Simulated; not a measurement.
System: Ba, space group Fd-3m (No. 227) (one of a set of cubic test structures, which need not be the stable phase).

One of the inputs:
```
crystal:
  lattice:
    - [0.0, 3.814571059705, 3.814571059705]
    - [3.814571059705, 0.0, 3.814571059705]
    - [3.814571059705, 3.814571059705, 0.0]
  atoms:
    - { symbol: Ba, position: [0, 0, 0] }
    - { symbol: Ba, position: [0.25, 0.25, 0.25] }
kpoints:
  mp_grid: { grid: [13, 13, 13] }
hamiltonian:
  xc: pbe
  pseudopotentials: { kind: paw }
scf:
  occupations: { method: fermi_dirac, width: 0.061225619053 }
  convergence: { dr2_threshold: "1e-9 eV" }
  max_iter: 300
output:
  forces: true
  stress: true
basis:
  ecutwfc: 700
```

Launched with:
```bash
dft run input.yaml --threads 1
```

Computed with a development build: equation of state of a cubic crystal from periodic Kohn-Sham density functional theory without spin, third-order Birch-Murnaghan fit to the free energies; pressure corrected for the finite basis. Level: PBE.

| setting | value |
| --- | --- |
| structure type | diamond |
| atoms in cell | 2 |
| space group number | 227 |
| lattice centring | face-centred primitive |
| k mesh | 13×13×13 |
| occupation method | Fermi–Dirac |
| occupation width | 0.06123 eV |
| wave cutoff | 700 eV |
| datasets | soft-1 PAW |
| density tolerance | 1e−09 eV |
| bands | 14 |
| density cutoff ratio | 4 |
| search for lower states | default |

Describe the result: the energy above the lowest point and pressure against volume. The volume takes the values 53.24, 54.37, 55.51, 56.64, 57.77 Å³/atom.

A third-order Birch–Murnaghan fit gives V0 = 56.52 Å³/atom, B0 = 8.29 GPa. The energy above the lowest point is 5.85 meV/atom at volume 53.24 Å³/atom and 0.66 meV/atom at 57.77 Å³/atom; the lowest computed point is at volume 56.64 Å³/atom (0.00 meV/atom). The pressure falls from 0.62 GPa at volume 53.24 Å³/atom to −0.17 GPa at 57.77 Å³/atom, and changes sign near 56.5 Å³/atom.

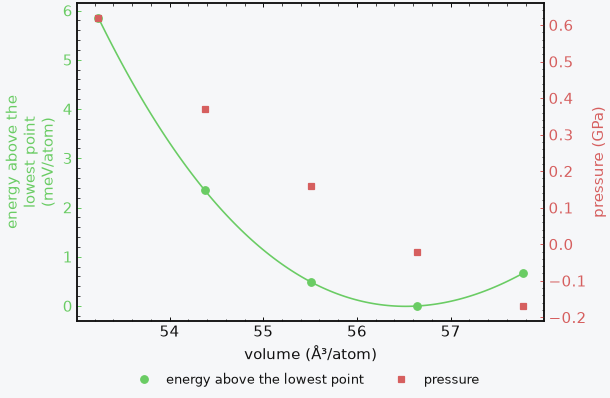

Limits of the calculation: cubic model structure, not the ambient form.
